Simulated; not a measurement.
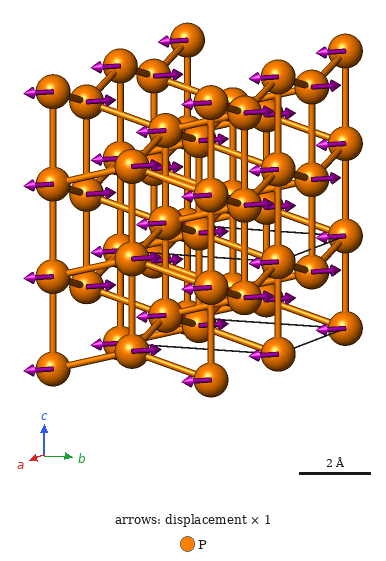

A relaxation of a crystal of P (a generated structure, set up in I4_1/amd). The starting structure is drawn; purple arrows show the displacements (the part carried along by the change of the cell is left out), at their true length.

Style: ball-and-stick. Shown: the conventional cell (2 times the calculation's cell), repeated 2 × 1 × 3 with one cell outlined, slightly off an axis. Lengths and directions refer to the drawn axes.

Phase: beta-Sn type.

Computed with an electronic-structure code, DFT, RPBE, plane waves (420 eV) with PAW, scalar-relativistic. (plane-wave cutoff 420 eV; k-point mesh 13 × 13 × 9; occupations fermi dirac; smearing width 0.1 eV; no spin polarisation; cell and atoms relaxed; force threshold 0.01 eV/Å; at most 60 steps)

Question: What happened in the run?

Answer: After 39 accepted moves (45 points after the start) the energy has fallen by 319 meV per atom. The largest force component goes from 0.0079 to 0.00093 eV/Å. The pressure goes from −3.56 to 0.00 GPa. The line search rejected the trial step at point 32 of the run, counted from 0. At 5 points the geometry stayed and the basis and grid were re-selected for the new cell (energy shift of 14.8 meV per atom at most each time). The largest moves relative to the cell, 0.92 Å, are those of P atoms. The volume changes by +83.4 %, with a = b 4.892 → 7.591 Å (+55.2 %), c 2.671 → 2.664 Å (−0.3 %), α 90.0° → 79.9°, β 90.0° → 79.9°, γ 90.0° → 124.4°. Near-neighbour distances that change, for instance: P–P 2.536 → 5.611 Å, P–P 2.536 → 2.233 Å, P–P 2.671 → 2.664 Å. Bond angles that change, for instance: P–P–P 74.7° → 90.0°, P–P–P 105.3° → 90.0°. The space group (tolerance 0.01 Å) goes from I4_1/amd (No. 141) to Cmcm (No. 63).

Time and hardware: the RPBE relaxation behind this (2 atoms in its input) took 2.8 min of wall time on 2 threads of Arm Neoverse V2. Command: `dft run input.yaml --threads 2 --pin off --max-ram 5120MiB --backend cpu --events-out ev --progress --plain --runs-dir out`. The host was shared with other jobs. The program was a development build.
